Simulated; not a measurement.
# Molecular dynamics of Si16H

The run: molecular dynamics of Si16H (defect cell, 17 atoms in the cell). Method and program: DFT PBE, scalar-relativistic, plane waves, PAW.

One setting was made poor on purpose. It belongs to a series of runs on one base structure; here: an input spoilt on purpose.

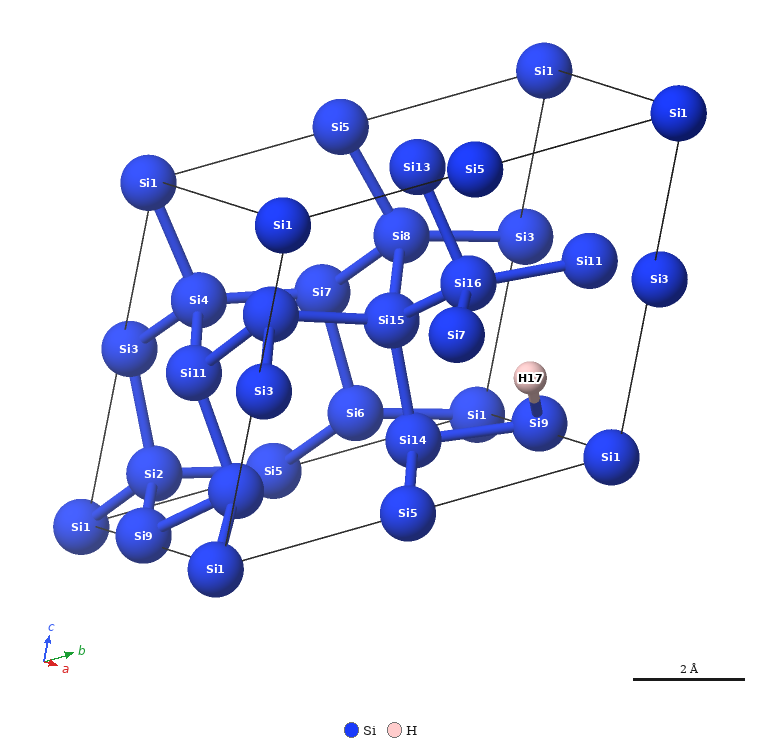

Figure 1. The starting structure (ball-and-stick view of the cell of the calculation, seen slightly off an axis; atoms are numbered from 1 in the order of the input).

**The input**
```yaml
crystal:
  lattice:
    - [0.0, 5.43, 5.43]
    - [5.43, 0.0, 5.43]
    - [5.43, 5.43, 0.0]
  atoms:
    - { symbol: Si, position: [0.01215664, -0.01896059, -0.00070329] }
    - { symbol: Si, position: [0.14026536, 0.09961942, 0.13121716] }
    - { symbol: Si, position: [-0.01578812, 0.02754835, 0.49801215] }
    - { symbol: Si, position: [0.12643497, 0.13363235, 0.62231634] }
    - { symbol: Si, position: [0.00287462, 0.46948678, 0.00166737] }
    - { symbol: Si, position: [0.13620719, 0.60806333, 0.14112717] }
    - { symbol: Si, position: [0.00512665, 0.50591194, 0.50934482] }
    - { symbol: Si, position: [0.0943925, 0.65421157, 0.63682673] }
    - { symbol: Si, position: [0.50348979, -0.03537922, 0.04004891] }
    - { symbol: Si, position: [0.64531955, 0.13452827, 0.13179267] }
    - { symbol: Si, position: [0.49865087, 0.01615366, 0.49544688] }
    - { symbol: Si, position: [0.61310442, 0.14783177, 0.63625918] }
    - { symbol: Si, position: [0.50745391, 0.50311489, -0.06362619] }
    - { symbol: Si, position: [0.6167293, 0.59357174, 0.12578004] }
    - { symbol: Si, position: [0.49008564, 0.52044269, 0.48256971] }
    - { symbol: Si, position: [0.64278704, 0.64851545, 0.56754345] }
    - { symbol: H, position: [0.67567535, 0.85080503, 0.23101018], spin: 1.0 }
magnetization:
  spin_polarized: true
basis:
  ecutwfc: 420.0
kpoints:
  mp_grid: { grid: [2, 2, 2] }
hamiltonian:
  xc: pbe
scf:
  occupations: { method: fermi_dirac, width: 0.02 }
  lower_state_search: "off"
  max_iter: 61
md:
  timestep: 0.5
  n_steps: 25
  ensemble: nvt_langevin
  temperature: 2100.0
  initial_velocities: maxwell_boltzmann
  seed: 220307
  temperature_schedule: [{ n_steps: 500, end_temperature: 100.0 }]
```

Command:
```bash
dft run input.yaml --threads 1 --pin off --max-ram 3072MiB --backend cpu --events-out ev --progress --plain --runs-dir out
```

**Log**
```
Error: invalid value for `md.temperature_schedule`: takes 500 steps (the sum of its n_steps), more than the run's md.n_steps: 25 — raise that, or shorten the schedule
```

**What the run reported**

| quantity | value |
| --- | --- |
| outcome | refused by the program |
| hardware | 1 thread of Arm Neoverse V2, 24 GiB of memory available, shared host |

The program refused the input: “invalid value for `md.temperature_schedule`: takes 500 steps (the sum of its n_steps), more than the run's md.n_steps: 25 — raise that, or shorten the schedule” A deliberately poor setting: bad input.

Timing: the PBE dynamics run behind this (17 atoms in its input) lasted 0.04 s of wall time on one thread of Arm Neoverse V2. The machine was shared, so the time is rough. The program was a development build.
